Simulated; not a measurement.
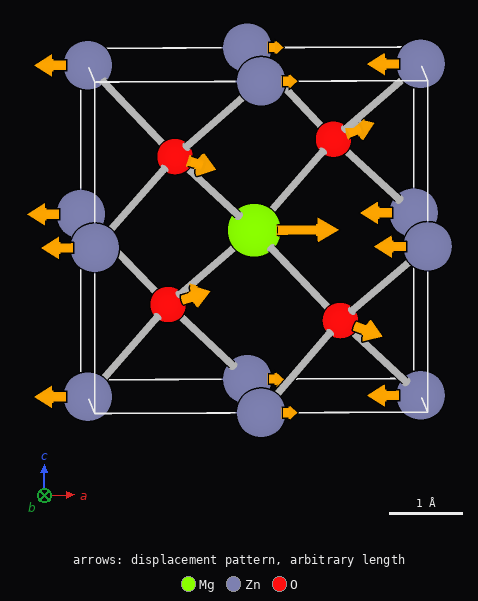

One vibrational mode of solid MgZn$_{3}$O$_{4}$ (a generated structure) at the zone centre. The orange arrows give the relative displacements of the atoms. A ball-and-stick model of the cell of the calculation, seen from a free direction.

Theory: DFT PBE, scalar-relativistic, plane waves, PAW.

Input file:
```yaml
crystal:
  lattice:
    - [4.6135446448, 0.0, 0.0]
    - [0.0, 4.6135446448, 0.0]
    - [0.0, 0.0, 4.6135446448]
  atoms:
    - { symbol: Mg, position: [0.5, 0.5, 0.5] }
    - { symbol: Zn, position: [0.5, 0.0, 0.0] }
    - { symbol: Zn, position: [0.0, 0.0, 0.5] }
    - { symbol: Zn, position: [0.0, 0.5, 0.0] }
    - { symbol: O, position: [0.2516596075, 0.7483403925, 0.2516596075] }
    - { symbol: O, position: [0.2516596075, 0.2516596075, 0.7483403925] }
    - { symbol: O, position: [0.7483403925, 0.7483403925, 0.7483403925] }
    - { symbol: O, position: [0.7483403925, 0.2516596075, 0.2516596075] }
basis:
  ecutwfc: 420
kpoints:
  mp_grid: { grid: [6, 6, 6] }
hamiltonian:
  xc: pbe
scf:
  occupations: { method: fixed }
output:
  eigenvalues: true
phonons:
  method: dfpt
  dielectric: true
  rigid_motions: translations
  eigenvectors: true
  qmesh: [2, 2, 2]
  temperatures: { t_max: 1000, t_step: 100 }
  qpath:
    path:
      - [[0.0, 0.0, 0.0], [0.0, 0.5, 0.0], [0.5, 0.5, 0.0], [0.0, 0.0, 0.0], [0.5, 0.5, 0.5], [0.0, 0.5, 0.0]]
      - [[0.5, 0.5, 0.5], [0.5, 0.5, 0.0]]
    npoints: 8
```

Command:
```bash
dft run input.yaml --threads 1 --pin off --max-ram 2560MiB --backend cpu --events-out ev --progress --plain --runs-dir out
```

Frequencies are those without the non-analytic (LO–TO) term.

What mode is this, and where does it lie in the spectrum?

Answer. This is the T₂ mode (triply degenerate; one member of the set is drawn) at 301 cm⁻¹, optical level 3 of 8, counted from below, infrared- and Raman-active by symmetry. The kinetic energy is shared as Zn 51 %, Mg 29 %, O 20 %. Its infrared intensity is 8.7 (D/Å)²/amu for the set.

The PBE phonon run behind this needed 33 min on one thread of Intel Xeon at 2.5 GHz (Skylake/Cascade Lake), with a peak memory of 1.9 GiB. The host was shared, so the time is rough. The program was a development build.
